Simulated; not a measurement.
Ge: geometry relaxation (part 2 of 2)

The same run, continued: Ge (P6/mmm, 6 atoms in the cell); DFT PBE, scalar-relativistic, plane waves, PAW, no spin polarisation; cutoff 420 eV, 6×6×4 k-mesh, Gaussian smearing of 0.1 eV. The structure was made by a generator, so it may or may not be a known phase.

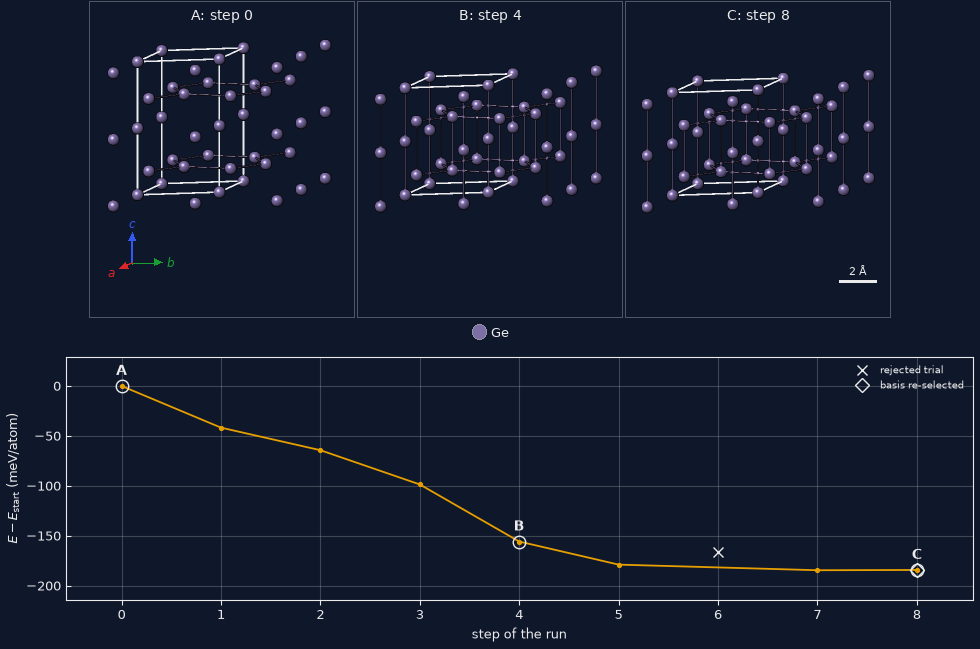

Fig. 1: Frames of the relaxation (ball-and-stick view of the cell of the calculation, repeated 2 × 2 × 1, seen slightly off an axis) above the curves, on which the letters mark them (the first geometry is step 0 here and step 1 in the log).

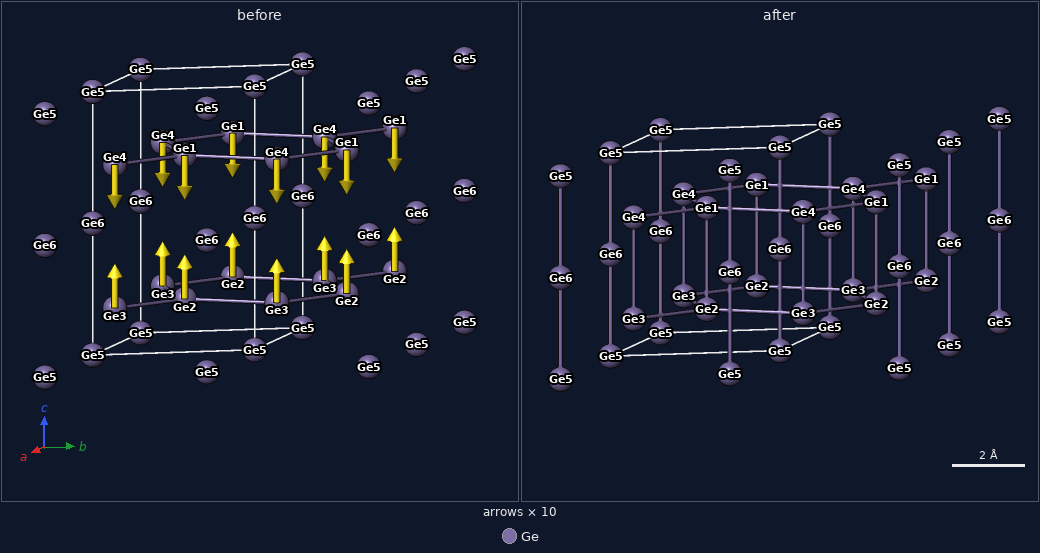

Fig. 2: Before (left) and after (right) the relaxation, at one scale (ball-and-stick view of the cell of the calculation, repeated 2 × 2 × 1, seen slightly off an axis). The yellow arrows give the displacements (without the part carried along by the change of the cell), magnified 10 times. After 7 geometry steps the energy has fallen by 184 meV per atom. The largest force component goes from 0.099 to 0.0011 eV/Å. Pressure: −4.08 GPa at the start and 0.01 GPa at the end. The line search rejected the trial step at point 6 (counted from 0) and went back. The largest moves relative to the cell, 0.13 Å, are those of Ge1, Ge2, Ge3 and Ge4. Cell: a = b 4.629 → 4.842 Å (+4.6 %), c 7.401 → 5.708 Å (−22.9 %). Volume −15.6 %. Among the contacts that change: Ge1–Ge2 4.035 → 2.855 Å, Ge5–Ge6 3.701 → 2.854 Å, Ge1–Ge4 2.673 → 2.796 Å. The space group stays P6/mmm (No. 191). A last SCF at the same geometry on a re-selected plane-wave basis shifts the energy by +0.3 meV per atom. (Atoms are counted from 1 in the order of the input.)

```
basis re-selected at this cell: Δ(F+E_penalty+E_count) = +1.617e-3 eV, ΔP = +0.014 GPa vs the last step (what re-selecting the basis moved, of the pressure what is left beyond the Pulay correction that the steps carried, after the strain that the cell walked since its last selection, with what the two solves' SCF thresholds leave and, on support functions, any second-order correction that the steps lacked; it is no measure of the basis error at this ecutwfc). The dense FFT grid was sized anew with the basis: this SCF ran on 36×36×40 points, the steps before it on 32×32×50, so part of this shift can come from that change (see relax.cell in the input reference). This SCF's stress stands 2.61e-1 GPa from its target on what of the cell is left free (relax.cell.stress_tol is 4.00e-1 GPa) and its largest allowed force component is 1.13e-3 eV/Å (relax.f_tol is 4.00e-2 eV/Å): within both
SCF converged after 5 iterations
Free energy (F): -25768.056756 eV
Harris-Foulkes:  -25768.056756 eV  (|F-HF|=1.39e-9)
Internal energy: -25768.044974 eV  (E = F + TS)
E sigma→0 (E₀):  -25768.050865 eV
Entropy (-TS):   -0.011783 eV (-1.964 meV/atom)
Fermi energy:    10.754938 eV
--- Per-component energies (eV) ---
  E_band       = -706.387797
  E_kinetic    = 659.611840
  E_local      = -12902.255159  (includes V_loc(G=0)·N_el)
  E_nonlocal   = 2490.103569
  E_hartree    = 5634.417711
  E_xc         = -452.944116
  E_vxc        = -386.222268  (∫ρ·V_xc dr)
  E_paw        = -12096.916034  (= ΣΔE_a)
  E_vpaw       = -1836.467042  (= ΣTr[D̂ρ^β])
  E_aug_tail   = 0.001755  (compensation charges beyond the density's cutoff)
  E_ewald      = -9100.064540
  E_smearing   = -0.011783  (= −TS)
  E_closure    = -0.000000  (closes the sum)
  Σ components = -25768.056756   (vs F -25768.056756, Δ=0.00e0)
--- Forces (eV/Å), atoms counted from 1 ---
  atom   1  Ge    -0.00000000     0.00000000    -0.00113003
  atom   2  Ge    -0.00000000     0.00000000     0.00113003
  atom   3  Ge     0.00000000    -0.00000000     0.00113003
  atom   4  Ge     0.00000000     0.00000000    -0.00113003
  atom   5  Ge     0.00000000     0.00000000     0.00000000
  atom   6  Ge    -0.00000000     0.00000000     0.00000000
  max |Σ_I F_I| component: 2.31e-17 eV/Å
--- Stress (GPa, compression-positive) ---
       -0.117832      -0.000000       0.000000
       -0.000000      -0.117832       0.000000
        0.000000       0.000000       0.261418
  P = ⅓ Tr σ = 0.0086 GPa (0.086 kbar)
--- Band table (eV; the first three rows and the last of 21) ---
  k-point 0: bands = ["-14.1403", "-14.1026", "-14.1026", "-14.0921", "-14.0921", "-14.0880", "-14.0880", "-14.0480", "-14.0480", "-14.0048", "-13.9812", "-13.9201", "-13.9099", "-13.9099", "-13.9061", "-13.9061", "-13.9008", "-13.9008", "-13.8775", "-13.8775", "-13.8675", "-13.8675", "-13.8599", "-13.8599", "-13.8553", "-13.8455", "-13.8455", "-13.8326", "-13.8326", "-13.7809", "-2.2384", "1.6675", "2.9267", "4.1547", "4.4504", "7.6001", "7.6001", "7.7373", "7.7373", "7.9708", "9.0815", "9.4898", "10.1833", "10.2801", "10.2801", "11.8022", "11.8022", "12.8639", "12.8639", "15.1254", "15.4384"]
  k-point 1: bands = ["-14.1205", "-14.0948", "-14.0948", "-14.0912", "-14.0912", "-14.0883", "-14.0883", "-14.0564", "-14.0564", "-14.0247", "-13.9627", "-13.9055", "-13.9055", "-13.9055", "-13.9055", "-13.9001", "-13.9001", "-13.8997", "-13.8739", "-13.8739", "-13.8736", "-13.8714", "-13.8714", "-13.8581", "-13.8581", "-13.8469", "-13.8469", "-13.8386", "-13.8386", "-13.8013", "-1.9555", "0.2700", "4.3772", "4.4876", "4.7190", "6.8212", "7.8234", "7.8601", "7.8601", "8.0303", "8.0303", "9.6431", "9.6431", "10.3085", "10.3085", "11.7315", "11.9048", "12.4188", "14.7968", "14.7968", "16.6194"]
  k-point 2: bands = ["-14.0895", "-14.0895", "-14.0894", "-14.0894", "-14.0759", "-14.0759", "-14.0758", "-14.0758", "-14.0726", "-14.0725", "-13.9181", "-13.9180", "-13.9042", "-13.9042", "-13.9042", "-13.9042", "-13.8886", "-13.8886", "-13.8886", "-13.8886", "-13.8586", "-13.8586", "-13.8586", "-13.8586", "-13.8506", "-13.8505", "-13.8487", "-13.8487", "-13.8487", "-13.8487", "-1.1104", "-1.1090", "4.9120", "4.9122", "5.5218", "5.5238", "8.6017", "8.6017", "8.6030", "8.6030", "8.8990", "8.8990", "8.9000", "8.9000", "9.1294", "9.1309", "14.7445", "14.7453", "14.8661", "14.8687", "17.3340"]
  k-point 20: bands = ["-14.0872", "-14.0872", "-14.0871", "-14.0871", "-14.0731", "-14.0731", "-14.0731", "-14.0730", "-14.0730", "-14.0730", "-13.9473", "-13.9473", "-13.9158", "-13.9158", "-13.9157", "-13.9157", "-13.8984", "-13.8984", "-13.8741", "-13.8741", "-13.8740", "-13.8740", "-13.8510", "-13.8510", "-13.8442", "-13.8442", "-13.8442", "-13.8442", "-13.8113", "-13.8113", "1.6367", "1.6373", "1.6425", "1.6425", "1.6442", "1.6442", "9.4961", "9.4962", "10.4560", "10.4560", "10.4569", "10.4569", "11.4136", "11.4136", "11.4154", "11.4154", "12.0496", "12.0503", "16.7135", "16.7135", "16.7142"]
--- Relaxed structure (8 steps of the walk, 7 accepted, 1 SCFs on fresh bases) ---
  F+E_penalty+E_count = -25768.05675629 eV   max|allowed force component| = 1.130e-3 eV/Å   (the final SCF, on the basis selected at the relaxed cell)
  cell:  # Å, volume = 115.9097 Å³
    - [4.842155412279006, 3.019425536235691e-9, 0.0]
    - [-2.4210777087544018, 4.193429594596218, 0.0]
    - [0.0, 0.0, 5.708366446736703]
  atoms:
    - { symbol: Ge, position: [0.3333333333333333, 0.6666666666666665, 0.7500298454787706] }
    - { symbol: Ge, position: [0.3333333333333333, 0.6666666666666665, 0.24997015452122945] }
    - { symbol: Ge, position: [0.6666666666666667, 0.3333333333333333, 0.24997015452122945] }
    - { symbol: Ge, position: [0.6666666666666667, 0.3333333333333333, 0.7500298454787706] }
    - { symbol: Ge, position: [7.04154895801773e-36, 4.717077062126282e-34, -8.789450025996635e-20] }
    - { symbol: Ge, position: [1.6687090138723235e-34, 3.4760921478708976e-34, 0.5] }
```

### Trajectory as extended XYZ (Å, eV, eV/Å), 9 frames, from step=1 to step=9
```
6
Lattice="4.6294 0.0000 0.0000 -2.3147 4.0092 0.0000 0.0000 0.0000 7.4012" Properties=species:S:1:pos:R:3:forces:R:3 step=1 energy=-25766.95138 pressure_GPa=-4.08
Ge    0.0000    2.6728    5.7179    0.0000   0.0000  -0.0990
Ge    0.0000    2.6728    1.6833    0.0000   0.0000   0.0990
Ge    2.3147    1.3364    1.6833    0.0000   0.0000   0.0990
Ge    2.3147    1.3364    5.7179    0.0000   0.0000  -0.0990
Ge    0.0000    0.0000    0.0000    0.0000   0.0000   0.0000
Ge    0.0000    0.0000    3.7006    0.0000   0.0000   0.0000
6
Lattice="4.5390 0.0000 0.0000 -2.2695 3.9309 0.0000 0.0000 0.0000 7.0334" Properties=species:S:1:pos:R:3:forces:R:3 step=2 energy=-25767.20167 pressure_GPa=-1.02
Ge    0.0000    2.6206    5.3947    0.0000   0.0000  -0.0951
Ge    0.0000    2.6206    1.6386    0.0000   0.0000   0.0951
Ge    2.2695    1.3103    1.6386    0.0000   0.0000   0.0951
Ge    2.2695    1.3103    5.3947    0.0000   0.0000  -0.0951
Ge    0.0000    0.0000    0.0000    0.0000   0.0000   0.0000
Ge    0.0000    0.0000    3.5167    0.0000   0.0000   0.0000
6
Lattice="4.5466 0.0000 0.0000 -2.2733 3.9375 0.0000 0.0000 0.0000 6.6746" Properties=species:S:1:pos:R:3:forces:R:3 step=3 energy=-25767.33725 pressure_GPa=0.83
Ge    0.0000    2.6250    5.0636    0.0000   0.0000  -0.0546
Ge    0.0000    2.6250    1.6110    0.0000   0.0000   0.0546
Ge    2.2733    1.3125    1.6110    0.0000   0.0000   0.0546
Ge    2.2733    1.3125    5.0636    0.0000   0.0000  -0.0546
Ge    0.0000    0.0000    0.0000    0.0000   0.0000   0.0000
Ge    0.0000    0.0000    3.3373    0.0000   0.0000   0.0000
6
Lattice="4.6154 0.0000 0.0000 -2.3077 3.9971 0.0000 0.0000 0.0000 6.3178" Properties=species:S:1:pos:R:3:forces:R:3 step=4 energy=-25767.54297 pressure_GPa=1.69
Ge    0.0000    2.6647    4.7619    0.0000   0.0000  -0.0317
Ge    0.0000    2.6647    1.5558    0.0000   0.0000   0.0317
Ge    2.3077    1.3324    1.5558    0.0000   0.0000   0.0317
Ge    2.3077    1.3324    4.7619    0.0000   0.0000  -0.0317
Ge    0.0000    0.0000    0.0000    0.0000   0.0000   0.0000
Ge    0.0000    0.0000    3.1589    0.0000   0.0000   0.0000
6
Lattice="4.7103 0.0000 0.0000 -2.3552 4.0792 0.0000 0.0000 0.0000 5.9563" Properties=species:S:1:pos:R:3:forces:R:3 step=5 energy=-25767.88590 pressure_GPa=1.40
Ge    0.0000    2.7195    4.4740    0.0000   0.0000  -0.0147
Ge    0.0000    2.7195    1.4823    0.0000   0.0000   0.0147
Ge    2.3552    1.3597    1.4823    0.0000   0.0000   0.0147
Ge    2.3552    1.3597    4.4740    0.0000   0.0000  -0.0147
Ge    0.0000    0.0000    0.0000    0.0000   0.0000   0.0000
Ge    0.0000    0.0000    2.9782    0.0000   0.0000   0.0000
6
Lattice="4.8249 0.0000 0.0000 -2.4124 4.1785 0.0000 0.0000 0.0000 5.5943" Properties=species:S:1:pos:R:3:forces:R:3 step=6 energy=-25768.02462 pressure_GPa=2.02
Ge    0.0000    2.7856    4.2009    0.0000   0.0000  -0.0284
Ge    0.0000    2.7856    1.3934    0.0000   0.0000   0.0284
Ge    2.4124    1.3928    1.3934    0.0000   0.0000   0.0284
Ge    2.4124    1.3928    4.2009    0.0000   0.0000  -0.0284
Ge    0.0000    0.0000    0.0000    0.0000   0.0000   0.0000
Ge    0.0000    0.0000    2.7971    0.0000   0.0000   0.0000
6
Lattice="4.9343 0.0000 0.0000 -2.4671 4.2732 0.0000 0.0000 0.0000 5.8505" Properties=species:S:1:pos:R:3:forces:R:3 step=7 energy=-25767.94735 pressure_GPa=-3.58 accepted=F
Ge    0.0000    2.8488    4.4349    0.0000   0.0000  -0.1748
Ge    0.0000    2.8488    1.4157    0.0000   0.0000   0.1748
Ge    2.4671    1.4244    1.4157    0.0000   0.0000   0.1748
Ge    2.4671    1.4244    4.4349    0.0000   0.0000  -0.1748
Ge    0.0000    0.0000    0.0000    0.0000   0.0000   0.0000
Ge    0.0000    0.0000    2.9253    0.0000   0.0000   0.0000
6
Lattice="4.8422 0.0000 0.0000 -2.4211 4.1934 0.0000 0.0000 0.0000 5.7084" Properties=species:S:1:pos:R:3:forces:R:3 step=8 energy=-25768.05837 pressure_GPa=-0.01
Ge    0.0000    2.7956    4.2814    0.0000   0.0000  -0.0011
Ge    0.0000    2.7956    1.4269    0.0000   0.0000   0.0011
Ge    2.4211    1.3978    1.4269    0.0000   0.0000   0.0011
Ge    2.4211    1.3978    4.2814    0.0000   0.0000  -0.0011
Ge    0.0000    0.0000    0.0000    0.0000   0.0000   0.0000
Ge    0.0000    0.0000    2.8542    0.0000   0.0000   0.0000
6
Lattice="4.8422 0.0000 0.0000 -2.4211 4.1934 0.0000 0.0000 0.0000 5.7084" Properties=species:S:1:pos:R:3:forces:R:3 step=9 energy=-25768.05676 pressure_GPa=0.01
Ge    0.0000    2.7956    4.2814    0.0000   0.0000  -0.0011
Ge    0.0000    2.7956    1.4269    0.0000   0.0000   0.0011
Ge    2.4211    1.3978    1.4269    0.0000   0.0000   0.0011
Ge    2.4211    1.3978    4.2814    0.0000   0.0000  -0.0011
Ge    0.0000    0.0000    0.0000    0.0000   0.0000   0.0000
Ge    0.0000    0.0000    2.8542    0.0000   0.0000   0.0000
```

This output came from the following input.

### Input
```yaml
crystal:
  lattice:
    - [4.62939033, 0.0, 0.0]
    - [-2.31469517, 4.00916963, 0.0]
    - [0.0, 0.0, 7.4011605]
  atoms:
    - { symbol: Ge, position: [0.33333333, 0.66666667, 0.7725676] }
    - { symbol: Ge, position: [0.33333333, 0.66666667, 0.2274324] }
    - { symbol: Ge, position: [0.66666667, 0.33333333, 0.2274324] }
    - { symbol: Ge, position: [0.66666667, 0.33333333, 0.7725676] }
    - { symbol: Ge, position: [0.0, 0.0, 0.0] }
    - { symbol: Ge, position: [0.0, 0.0, 0.5] }
basis:
  ecutwfc: 420
kpoints:
  mp_grid: { grid: [6, 6, 4] }
hamiltonian:
  xc: pbe
scf:
  occupations: { method: gaussian, width: 0.1 }
  lower_state_search: "off"
output:
  forces: true
  stress: true
  eigenvalues: true
relax:
  adjacent_minimum: "off"
  f_tol: 0.04
  max_steps: 70
  cell: { stress_tol: 0.4 }
```

Command:
```bash
dft run input.yaml --threads 1 --pin off --max-ram 2560MiB --backend cpu --events-out ev --progress --plain --runs-dir out
```

### Summary

```csv
quantity,value
outcome,converged
space group (tolerance 0.01 Å),P6/mmm (191)
electrons treated,84
free energy,−25768.0568 eV
Fermi energy,10.755 eV
gap on the k-point mesh,none (metallic)
pressure,0.01 GPa
final volume,115.91 Å³
largest force (length of the vector) at the end,0.001 eV/Å
final cell,"a = 4.842 Å, b = 4.842 Å, c = 5.708 Å, α = 90.00°, β = 90.00°, γ = 120.00°"
hardware,"1 thread of Arm Neoverse N1, 54 GiB of memory available, shared host"
wall time,2.7 min
peak memory,0.42 GiB
```
